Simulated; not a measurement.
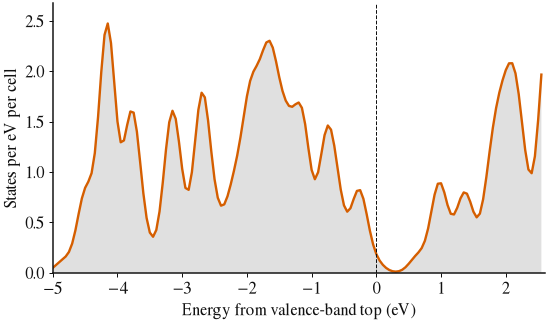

Density of states. Energies are counted from the top of the valence band. The curve is built from the levels of the k mesh with Gaussians 0.3 eV wide, which also blur the band edges.

System: Mg2Si, space group Fm-3m (No. 225), 3 atoms in the cell, antifluorite type, hydrostatic strain +5.0%.

DFT, HSE06, plane waves, PAW, no spin polarisation, 6×6×6 k mesh, 420 eV cutoff.

Metal or insulator, going by the density of states?

Answer. There is a gap; over the k points computed it is 0.61 eV (indirect; the smallest direct gap is 1.62 eV).

The cell is at −6 GPa in this functional.

Time and hardware: the HSE06 single point behind this (3 atoms in its input) needed 43 s of wall time on 4 threads of Arm Neoverse V1, with a peak memory of 1.3 GiB. The host was shared, and the program was a development build.
